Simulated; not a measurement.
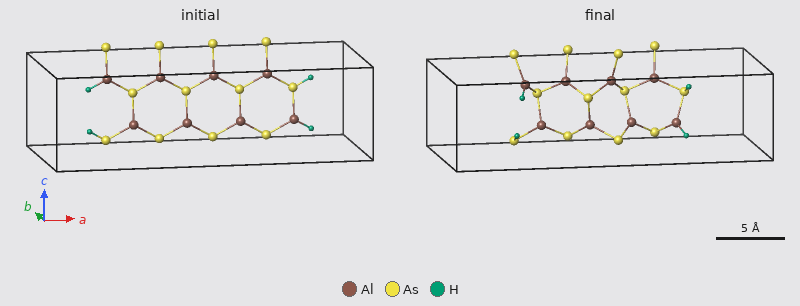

The structure of a wire of composition Al₂As₂H before (left) and after (right) a relaxation, at one scale.

A ball-and-stick model of the cell of the calculation, with the vacuum cut short, seen slightly off an axis.

Case: armchair ribbon, 8 formula units a period, edges capped with H.

Theory: DFT PBE, scalar-relativistic, plane waves, PAW.

The input:
```yaml
crystal:
  lattice:
    - [25.9, 0.0, 0.0]
    - [0.0, 9.7, 0.0]
    - [0.0, 0.0, 7.0291140696]
  atoms:
    - { symbol: Al, position: [0.7742068176, 0.4774173181, 0.3333333333] }
    - { symbol: Al, position: [0.6175172075, 0.4774173181, 0.3333333333] }
    - { symbol: Al, position: [0.6958620126, 0.4774173181, 0.8333333333] }
    - { symbol: Al, position: [0.4608275975, 0.4774173181, 0.3333333333] }
    - { symbol: Al, position: [0.5391724025, 0.4774173181, 0.8333333333] }
    - { symbol: Al, position: [0.3041379874, 0.4774173181, 0.3333333333] }
    - { symbol: Al, position: [0.3824827925, 0.4774173181, 0.8333333333] }
    - { symbol: Al, position: [0.2257931824, 0.4774173181, 0.8333333333] }
    - { symbol: As, position: [0.6958620126, 0.5225826819, 0.1666666667] }
    - { symbol: As, position: [0.7742068176, 0.5225826819, 0.6666666667] }
    - { symbol: As, position: [0.5391724025, 0.5225826819, 0.1666666667] }
    - { symbol: As, position: [0.6175172075, 0.5225826819, 0.6666666667] }
    - { symbol: As, position: [0.3824827925, 0.5225826819, 0.1666666667] }
    - { symbol: As, position: [0.4608275975, 0.5225826819, 0.6666666667] }
    - { symbol: As, position: [0.2257931824, 0.5225826819, 0.1666666667] }
    - { symbol: As, position: [0.3041379874, 0.5225826819, 0.6666666667] }
    - { symbol: H, position: [0.8267950599, 0.5077341604, 0.2214598395] }
    - { symbol: H, position: [0.1732049401, 0.5077341604, 0.7214598395] }
    - { symbol: H, position: [0.8241656478, 0.4937816817, 0.7729464858] }
    - { symbol: H, position: [0.1758343522, 0.4937816817, 0.2729464858] }
basis:
  ecutwfc: 420
kpoints:
  mp_grid: { grid: [1, 1, 5] }
hamiltonian:
  xc: pbe
scf:
  occupations: { method: gaussian, width: 0.05 }
output:
  forces: true
  stress: true
  eigenvalues: true
  populations: true
  write_density: true
  write_potential: true
  elf: true
  volumetric_format: npy
relax:
  adjacent_minimum: "off"
  f_tol: 0.02
  max_steps: 45
  cell: { fix: [a, b, alpha, beta, gamma], stress_tol: 0.03 }
```

Launched with:
```bash
dft run input.yaml --threads 4 --pin off --max-ram 11264MiB --backend cpu --events-out ev --progress --plain --runs-dir out
```

Q: Summarise the run.

A: The relaxation stopped without meeting its thresholds, so the last structure isn't shown to be converged. It used up its limit of 45 steps. Over 41 accepted moves (44 points after the start) the energy falls by 1.695 eV per cell of the calculation. Largest force component: 0.34 eV/Å at the start, 0.024 eV/Å at the end. The line search rejected the trial steps at points 5, 38, 42 of the run, counted from 0. The largest moves relative to the centre of the atoms, 2.80 Å, are those of H17 and H18. Largest moves by element: H 2.80 Å, As 1.49 Å, Al 1.36 Å. Along the periodic axis the drawn cell goes c 7.029 → 6.526 Å (−7.2 %). Some distances before and after: Al3–As10 2.384 → 2.449 Å, Al2–As12 2.384 → 2.427 Å, Al1–As10 2.384 → 2.420 Å, Al2–As11 2.384 → 2.413 Å. Among the angles between lasting bonds that change: Al7–As16–Al8 116.7° → 87.3°, Al5–As14–Al7 116.7° → 88.8°, Al6–As15–H20 116.7° → 93.2°. Cost: 18 min on 4 threads of Arm Neoverse V1 (shared host), peak memory 2.5 GiB.
